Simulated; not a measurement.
## Run report: HgTe, band-structure calculation

- system: HgTe (F-43m, 2 atoms in the cell)
- method: DFT, LDA, PAW with the program's default frozen-core files, scalar-relativistic, no spin polarisation

Its volume is 0.55 times that of the source entry. It belongs to a series of runs on one base structure; here: volume scaled by 0.55, PAW files. Figures and captions count atoms from 1; the log counts them from 0 in places.

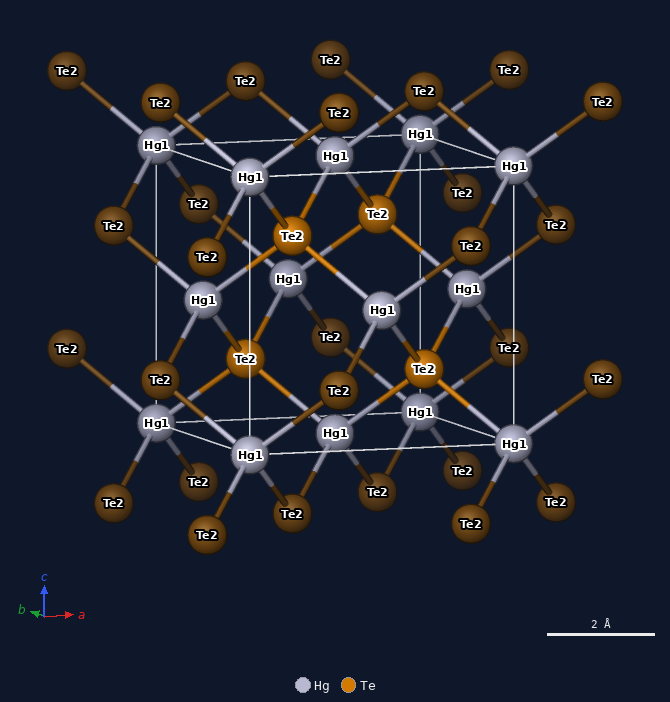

*The structure (ball-and-stick view of the cell 4 times as large as that of the calculation, set on its symmetry axes, seen slightly off an axis; neighbours outside the cell are drawn fainter; atoms are numbered from 1 in the order of the input). An atom can appear more than once, as a periodic image.*

Near neighbours in the periodic cell (some may lie outside the picture): Hg has 4 Te at 2.28 Å; Te has 4 Hg at 2.28 Å.

Summary

- outcome: converged
- space group (tolerance 0.01 Å): F-43m (216)
- electrons treated: 36
- free energy: −20343.2184 eV
- Fermi energy: 22.546 eV
- pressure: 128.92 GPa
- electronic character: semimetal
- largest force (length of the vector): under 0.001 eV/Å
- hardware: 1 thread of Arm Neoverse V2, 112 GiB of memory available, shared host
- wall time: 7.5 s
- peak memory: 0.34 GiB

Remarks

Spin–orbit coupling is left out, which matters for Hg. The cell is under a pressure of 129 GPa at this level, so it is not at its volume of zero pressure.

Input file
```yaml
crystal:
  lattice:
    - [0.0, 2.6357094688, 2.6357094688]
    - [2.6357094688, 0.0, 2.6357094688]
    - [2.6357094688, 2.6357094688, 0.0]
  atoms:
    - { symbol: Hg, position: [0.0, 0.0, 0.0] }
    - { symbol: Te, position: [0.25, 0.25, 0.25] }
kpoints:
  mp_grid: { grid: [11, 11, 11] }
  band_path:
    path:
      - [0.0, 0.0, 0.0]
      - [-0.5, -0.5, 0.0]
      - [-0.375, -0.375, 0.25]
      - [-0.375, 0.0, 0.375]
      - [0.0, 0.0, 0.0]
      - [0.0, 0.0, 0.5]
      - [-0.5, -0.25, 0.25]
      - [-0.5, -0.5, 0.0]
    npoints: 8
scf:
  occupations: { method: fermi_dirac, width: 0.05 }
hamiltonian:
  xc: lda
  pseudopotentials: { kind: paw }
output:
  forces: true
  stress: true
  eigenvalues: true
  populations: true
  dos: { projected: true, de: 0.2, e_range: [-14, 8] }
  write_density: true
  write_potential: true
  elf: true
  volumetric_format: npy
```

Launch command:
```bash
dft run input.yaml --threads 1 --pin off --max-ram 2048MiB --backend cpu --events-out ev --progress --plain --runs-dir out
```

Log
```
Engine: dft, aarch64-unknown-linux-gnu
Pseudopotentials: kind: paw
Pseudopotential: Hg, paw, valence charge 20, recommended cutoff 420 eV (normal), Hg.paw
Pseudopotential: Te, paw, valence charge 16, recommended cutoff 420 eV (normal), Te.paw
Functional definition: SPW92
  exchange = slater_x
  correlation = pw_c
Crystal: 2 atoms, lattice volume = 36.620 Å³
Basis set: ecut = 420 eV, 725 PW (Γ)
Bands: 22, of which v1, the nominal top of the filled ones, is band 18 counted from 1 (17 counted from 0)
Symmetry: 24 space group operations
Space group: F-43m (ITA 216), of the structure as read, at distance tolerance 3.3e-5 Å
k-points: 56 of 1331 (time reversal used)
Non-local potential: Hg, projectors of the file, l = 0: 3, l = 1: 2, l = 2: 2, l = 3: 1
Non-local potential: Te, projectors of the file, l = 0: 2, l = 1: 2, l = 2: 2, l = 3: 2
PAW form: soft (Blöchl's): semilocal exchange-correlation on the pseudo side does not see the compensation charge
PAW frozen core: Hg, regenerated for the run's functional, and the local potential with it (the file was generated under x = pbe(κ = 0.804, μ = 0.2195149727645171), c = pbe(β = 0.06672455060314922))
PAW frozen core: Te, regenerated for the run's functional, and the local potential with it (the file was generated under x = pbe(κ = 0.804, μ = 0.2195149727645171), c = pbe(β = 0.06672455060314922))
PAW one-centre angular grid: Hg, 590 points (default); XC on 64 Gauss nodes
PAW one-centre angular grid: Te, 590 points (default); XC on 64 Gauss nodes
Initial density: superposition of atomic densities (neutral atoms: chi_scale 0, normalization atom), corrected by the library's trained network
Initial wavefunctions: pseudopotential atomic-orbital guess
Functional: x = slater, c = lda
SCF iter   1: F=—  HF=-20343.221521 eV  |F-HF|=—  |Δ(HF+E_count)|=         —  Δρ=5.99e-3  dr2=8.73e-3  ethr=1.77e-3  ⟨swp⟩=6.2  Hψ=6210  notcnv=0
preconditioner: auto → none  [insulator: Δε(μ)=0.342 eV  Ē_g=14.748 eV  σ=0.050 eV  W_gap=0.71  n_scr=14 (ndim 8)  ℏωp=26.0 eV  f_vac=0.008  D(μ)=0.07/eV (n_scr^D=0)  ε∞_Penn≈4.1]
SCF iter   2: F=—  HF=-20343.218779 eV  |F-HF|=—  |Δ(HF+E_count)|=   2.74e-3  Δρ=2.43e-3  dr2=1.01e-3  ethr=2.43e-5  ⟨swp⟩=2.1  Hψ=2241  notcnv=0
SCF iter   3: F=—  HF=-20343.218475 eV  |F-HF|=—  |Δ(HF+E_count)|=   3.03e-4  Δρ=7.61e-4  dr2=1.97e-4  ethr=2.82e-6  ⟨swp⟩=2.0  Hψ=2014  notcnv=0
SCF iter   4: F=—  HF=-20343.218413 eV  |F-HF|=—  |Δ(HF+E_count)|=   6.27e-5  Δρ=1.79e-4  dr2=4.17e-6  ethr=5.48e-7  ⟨swp⟩=2.0  Hψ=1689  notcnv=0
SCF iter   5: F=—  HF=-20343.218413 eV  |F-HF|=—  |Δ(HF+E_count)|=   3.78e-7  Δρ=4.82e-5  dr2=3.67e-7  ethr=1.16e-8  ⟨swp⟩=2.0  Hψ=2189  notcnv=0
SCF iter   6: F=-20343.218413 eV  HF=-20343.218413 eV  |F-HF|=4.41e-9  |Δ(HF+E_count)|=   1.59e-8  Δρ=6.05e-6  dr2=6.43e-9  ethr=2.78e-10  ⟨swp⟩=10.2  Hψ=8678  notcnv=0
SCF 1 converged in 6 iterations: F = -20343.218413 eV  dr2 = 6.43e-9
  greatest PAW one-centre occupation: 1.001 electrons in one spin orbital (limit 2), on the Te atom at site 1 (counted from 0), in its partial waves of l = 2
```

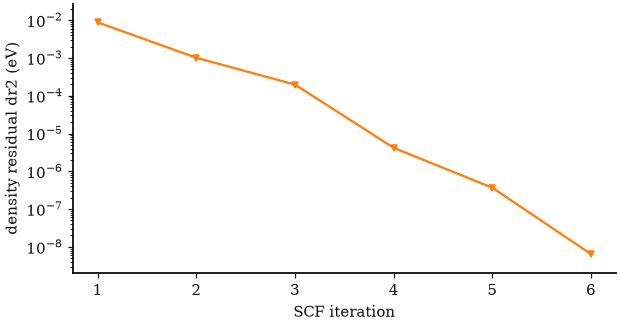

*Convergence of the self-consistent field: density residual dr2 against the SCF iteration.*

The residual falls at every step.

```
NSCF: frozen V_eff on 57 k-points
SCF converged after 6 iterations
Free energy (F): -20343.218413 eV
Harris-Foulkes:  -20343.218413 eV  (|F-HF|=4.41e-9)
Internal energy: -20343.217781 eV  (E = F + TS)
E sigma→0 (E₀):  -20343.218097 eV
Entropy (-TS):   -0.000632 eV (-0.316 meV/atom)
Fermi energy:    22.545590 eV
--- Per-component energies (eV) ---
  E_band       = -429.365960
  E_kinetic    = 818.506752
  E_local      = -3403.898718  (includes V_loc(G=0)·N_el)
  E_nonlocal   = -225.380980
  E_hartree    = 1798.023190
  E_xc         = -356.159530
  E_vxc        = -384.220245  (∫ρ·V_xc dr)
  E_paw        = -14166.627684  (= ΣΔE_a)
  E_vpaw       = -830.423773  (= ΣTr[D̂ρ^β])
  E_aug_tail   = 0.000639  (compensation charges beyond the density's cutoff)
  E_ewald      = -4808.936205
  E_core_change = 1.254754  (= ΣΔE_core)
  E_smearing   = -0.000632  (= −TS)
  E_closure    = 0.000000  (closes the sum)
  Σ components = -20343.218413   (vs F -20343.218413, Δ=0.00e0)
--- Forces (eV/Å), atoms counted from 1 ---
  atom   1  Hg    -0.00000000     0.00000000    -0.00000000
  atom   2  Te    -0.00000000     0.00000000     0.00000000
  max |Σ_I F_I| component: 1.43e-16 eV/Å
--- Stress (GPa, compression-positive) ---
      128.916169      -0.000000       0.000000
       -0.000000     128.916169       0.000000
       -0.000000       0.000000     128.916169
  P = ⅓ Tr σ = 128.9162 GPa (1289.162 kbar)
--- Band table (eV; the first three rows and the last of 56) ---
  k-point 0: bands = ["-97.0632", "-45.4912", "-45.4912", "-45.4912", "-17.5074", "-17.5074", "-17.5074", "-17.4354", "-17.4354", "3.4758", "9.1929", "9.1929", "9.1929", "10.7489", "10.7489", "22.6540", "22.6540", "22.6540", "22.9315", "24.9451", "24.9451", "24.9451"]
  k-point 1: bands = ["-97.0632", "-45.4915", "-45.4912", "-45.4912", "-17.5090", "-17.5076", "-17.5076", "-17.4349", "-17.4349", "3.5869", "9.1832", "9.2289", "9.2289", "10.7376", "10.7376", "20.8955", "22.2476", "22.2476", "23.4096", "25.3119", "25.3313", "25.3313"]
  k-point 2: bands = ["-97.0631", "-45.4923", "-45.4913", "-45.4913", "-17.5134", "-17.5083", "-17.5083", "-17.4336", "-17.4336", "3.8973", "9.1939", "9.3207", "9.3207", "10.7179", "10.7179", "18.4908", "21.4582", "21.4582", "23.3294", "25.9894", "25.9894", "26.2311"]
  k-point 55: bands = ["-97.0629", "-45.4941", "-45.4934", "-45.4920", "-17.5250", "-17.5212", "-17.5112", "-17.4306", "-17.4253", "5.5980", "9.4703", "9.9947", "10.3277", "10.6490", "11.9122", "13.1862", "14.9037", "16.4348", "25.4172", "26.6450", "27.4959", "27.9484"]
--- Löwdin populations: 2 sites ---
  site symbol       q [e]
     0     Hg     18.7628
     1     Te     16.7799
  spilling = 0.012704 (of n_electrons = 36.000000)
```

File dos.tsv
```
# E-E_F[eV]	g_bin_mean(E)[states/eV]	N(E)
# format = dft-dos/2
# fermi_ev = 22.545590
# fermi_mp_grid = 11 11 11
# fermi_mp_shift = 0 0 0
# tetrahedron_fermi_ev = 22.603485
# g_bin_mean(E): the states in a bin one row spacing wide, centred on E, divided by that spacing. States that the method places at a single energy (under output.dos.method: tetrahedron, those of a tetrahedron whose four corners have one energy) are counted whole in the row whose bin holds that energy (on the edge of two bins, in the lower row). The sum of g_bin_mean over a run of rows, times the row spacing, is the number of states from half a spacing under the first of them to half a spacing over the last (a plain sum, not the trapezoid rule).
-14.000000	0.000000e0	2.000000e1
-13.800000	0.000000e0	2.000000e1
-13.600000	7.855114e-1	2.001096e1
-13.400000	2.881722e0	2.039275e1
-13.200000	4.686320e0	2.110304e1
-13.000000	7.053739e0	2.260017e1
-12.800000	4.389402e0	2.355475e1
-12.600000	3.359005e0	2.430828e1
-12.400000	2.747295e0	2.489948e1
-12.200000	3.921400e0	2.563856e1
-12.000000	1.467969e0	2.599194e1
-11.800000	1.061049e1	2.727869e1
-11.600000	2.994935e0	2.877464e1
-11.400000	1.638823e0	2.914767e1
-11.200000	1.334425e0	2.945207e1
-11.000000	9.045318e-1	2.967288e1
-10.800000	6.606366e-1	2.982608e1
-10.600000	5.009751e-1	2.994919e1
-10.400000	2.109793e-1	3.001462e1
-10.200000	1.939561e-1	3.004657e1
-10.000000	3.089167e-1	3.009572e1
-9.800000	5.129286e-1	3.017325e1
-9.600000	1.013957e0	3.031738e1
-9.400000	1.266485e0	3.054620e1
-9.200000	7.809542e-1	3.077516e1
-9.000000	5.721792e-1	3.090514e1
-8.800000	5.034654e-1	3.101083e1
-8.600000	4.296745e-1	3.110606e1
-8.400000	3.573281e-1	3.118276e1
-8.200000	3.309747e-1	3.125120e1
-8.000000	3.115284e-1	3.131542e1
-7.800000	2.879374e-1	3.137586e1
-7.600000	3.854724e-1	3.143418e1
-7.400000	7.837570e-1	3.155301e1
-7.200000	7.702751e-1	3.171735e1
-7.000000	7.456808e-1	3.186669e1
-6.800000	7.264161e-1	3.201396e1
-6.600000	7.290199e-1	3.215656e1
-6.400000	7.173720e-1	3.230450e1
-6.200000	8.935345e-1	3.244224e1
-6.000000	9.723284e-1	3.265405e1
-5.800000	9.656460e-1	3.284431e1
-5.600000	9.860652e-1	3.303996e1
-5.400000	9.681504e-1	3.323664e1
-5.200000	9.436285e-1	3.342734e1
-5.000000	9.154121e-1	3.361346e1
-4.800000	8.919453e-1	3.379406e1
-4.600000	8.725027e-1	3.397022e1
-4.400000	8.640690e-1	3.414364e1
-4.200000	8.491909e-1	3.431544e1
-4.000000	8.237930e-1	3.448275e1
-3.800000	8.088914e-1	3.464542e1
-3.600000	8.081556e-1	3.480741e1
-3.400000	7.937538e-1	3.496794e1
-3.200000	7.574522e-1	3.512339e1
-3.000000	6.782770e-1	3.526933e1
-2.800000	5.451594e-1	3.539070e1
-2.600000	4.506532e-1	3.549017e1
-2.400000	3.904032e-1	3.557322e1
-2.200000	3.449559e-1	3.564669e1
-2.000000	3.018750e-1	3.571130e1
-1.800000	2.705718e-1	3.576813e1
-1.600000	2.385655e-1	3.581935e1
-1.400000	2.023874e-1	3.586340e1
-1.200000	1.684493e-1	3.590042e1
-1.000000	1.359524e-1	3.593087e1
-0.800000	1.062041e-1	3.595492e1
-0.600000	8.334817e-2	3.597370e1
-0.400000	6.743517e-2	3.598861e1
-0.200000	2.171495e-2	3.599800e1
0.000000	4.539412e-3	3.599991e1
0.200000	7.942843e-2	3.600434e1
0.400000	2.608123e-1	3.603697e1
0.600000	5.014306e-1	3.611220e1
0.800000	7.952367e-1	3.623959e1
1.000000	1.213631e0	3.643628e1
1.200000	1.674932e0	3.673261e1
1.400000	1.779103e0	3.708070e1
1.600000	1.585226e0	3.743652e1
1.800000	1.107737e0	3.769500e1
2.000000	9.446318e-1	3.789669e1
2.200000	9.847042e-1	3.808089e1
2.400000	7.783591e-1	3.826493e1
2.600000	7.773256e-1	3.841726e1
2.800000	9.277098e-1	3.858686e1
3.000000	1.126245e0	3.878543e1
3.200000	1.844179e0	3.907181e1
3.400000	1.622608e0	3.945650e1
3.600000	1.538026e0	3.975834e1
3.800000	1.220993e0	4.003991e1
4.000000	1.095819e0	4.025684e1
4.200000	1.114346e0	4.048449e1
4.400000	1.058264e0	4.070214e1
4.600000	1.139895e0	4.092028e1
4.800000	1.141812e0	4.114884e1
5.000000	1.176807e0	4.138158e1
5.200000	1.011352e0	4.160559e1
5.400000	8.289374e-1	4.178422e1
5.600000	7.977658e-1	4.194650e1
5.800000	7.523650e-1	4.210270e1
6.000000	6.840140e-1	4.224585e1
6.200000	6.670274e-1	4.237961e1
6.400000	6.847656e-1	4.251419e1
6.600000	7.449879e-1	4.265533e1
6.800000	9.622473e-1	4.281836e1
7.000000	1.513199e0	4.307378e1
7.200000	1.152935e0	4.336798e1
7.400000	5.177573e-1	4.351205e1
7.600000	4.336900e-1	4.360697e1
7.800000	3.534600e-1	4.368576e1
8.000000	2.894360e-1	4.374903e1
```

File populations.tsv
```
# site	symbol	l	j	q
# orbitals = lowdin
# n_electrons = 36.000000
# spilling = 0.012704
0	Hg	0_5S	-	1.955288
0	Hg	0_6S	-	0.940561
0	Hg	1_5P	-	5.995657
0	Hg	2_5D	-	9.871255
1	Te	0_5S	-	1.793901
1	Te	1_5P	-	4.990022
1	Te	2_4D	-	9.995985
```

File v_z.tsv
```
# z_ang	v_es[eV]	v_tot[eV]
# format = dft-planar-average/11
# xc	lda
# density_cutoff_ev	1680
# datasets	Hg=:simpson_from_first_knot:soft:shift=-2330627	Te=:simpson_from_first_knot:soft:shift=-2850044
# lattice	0.000000000	2.635709469	2.635709469
# lattice	2.635709469	0.000000000	2.635709469
# lattice	2.635709469	2.635709469	0.000000000
# sites	2
# site	80	0.000000000	0.000000000	0.000000000
# site	52	1.317854734	1.317854734	1.317854734
0.000000	4.793161e0	-9.889057e0
0.149098	4.339974e0	-1.066786e1
0.298196	4.984837e0	-1.018433e1
0.447295	6.665496e0	-8.486035e0
0.596393	9.113597e0	-5.839045e0
0.745491	1.186413e1	-2.731922e0
0.894589	1.433256e1	2.086261e-1
1.043688	1.598613e1	2.412535e0
1.192786	1.658393e1	3.623820e0
1.341884	1.636681e1	4.079588e0
1.490982	1.595034e1	4.376813e0
1.640081	1.586096e1	4.996569e0
1.789179	1.634179e1	6.122361e0
1.938277	1.736661e1	7.680214e0
2.087375	1.861309e1	9.319451e0
2.236474	1.956299e1	1.049388e1
2.385572	1.984408e1	1.079589e1
2.534670	1.939103e1	1.013069e1
2.683768	1.817272e1	8.463533e0
2.832867	1.632641e1	5.967485e0
2.981965	1.419153e1	3.047121e0
3.131063	1.206512e1	7.505631e-2
3.280161	1.006256e1	-2.758307e0
3.429260	8.068648e0	-5.504432e0
3.578358	6.170139e0	-8.031301e0
```

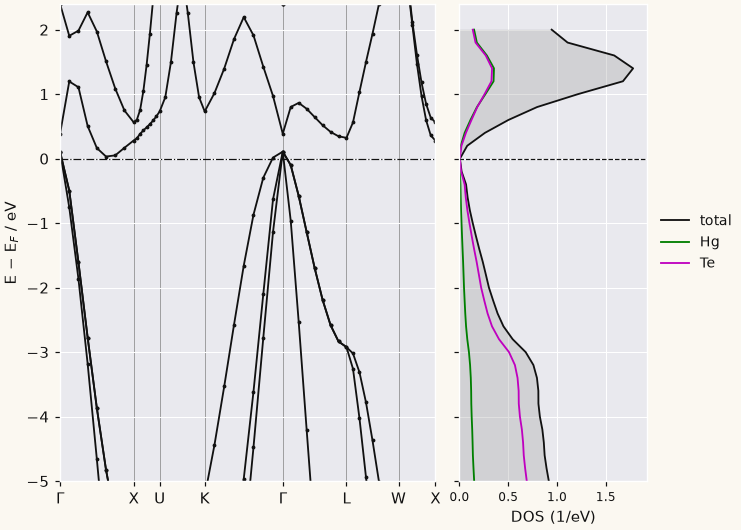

*Band structure along Γ–X–U–K–Γ–L–W–X and density of states (projected on Löwdin-orthogonalised atomic shells), with energies from the Fermi level.*

Few states lie at the Fermi level: a semimetal, or a gap closed by the functional.

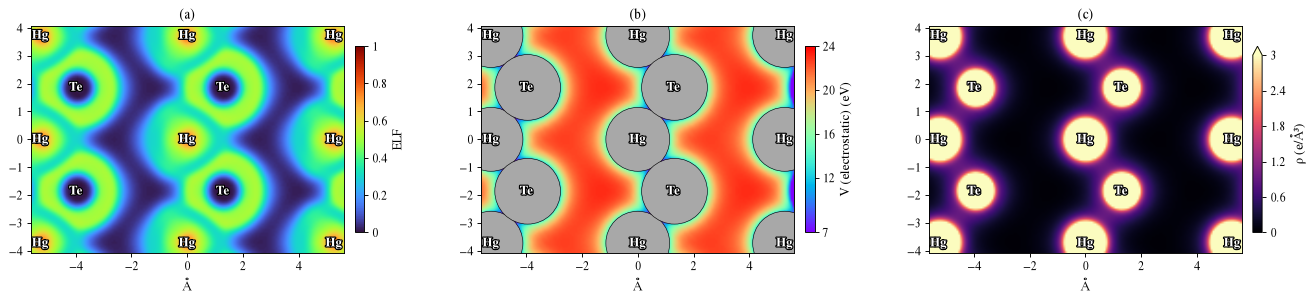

*(a) electron localisation function; (b) electrostatic potential (local pseudopotential plus Hartree) felt by an electron; (c) valence charge density (pseudo) on the (011) plane of the conventional cell. Grey discs, where drawn, cover atomic cores.*

Hg–Te (2.28 Å): the density is about 0.92 e/Å³ at the midpoint; the ELF is about 0.40 at the midpoint. Away from the nuclei the density in this plane falls to 0.04 e/Å³ at its lowest. The strong features right at Hg lie inside the PAW spheres (semicore, d or f shells) and say nothing about bonding. Outside the cores the potential energy rises away from the atoms and is highest about 2.3 Å from the nearest atoms; outside the discs it spans about 16 eV, and its zero is arbitrary. The fields are those of the smooth PAW valence density.

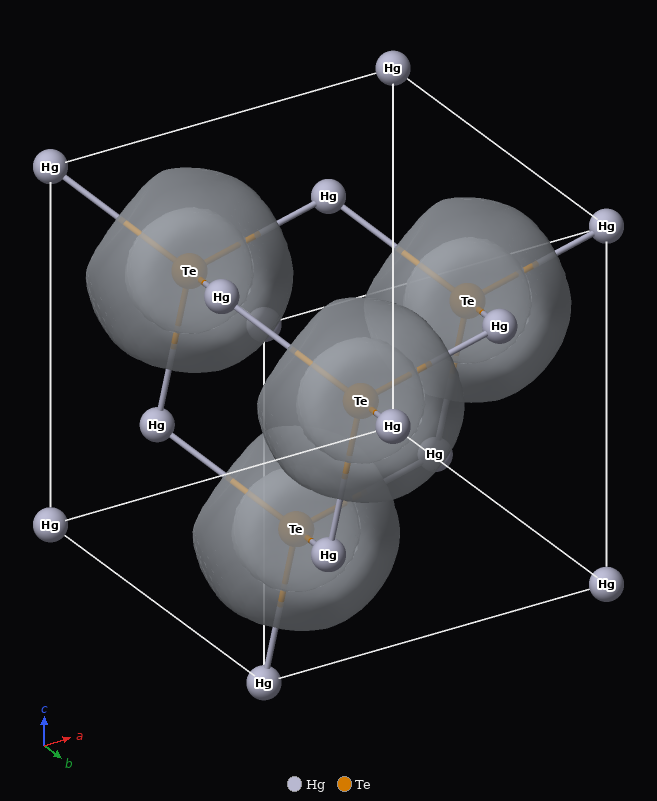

*Isosurface of the electron localisation function at 0.45 (grey), seen at an oblique angle. Core shells and regions of very low density are left out. Sticks mark near contacts. The outline is the cell set on symmetry axes.*

Along the contacts the grid gives the following. Hg–Te (2.28 Å): the ELF is about 0.40 at the midpoint.
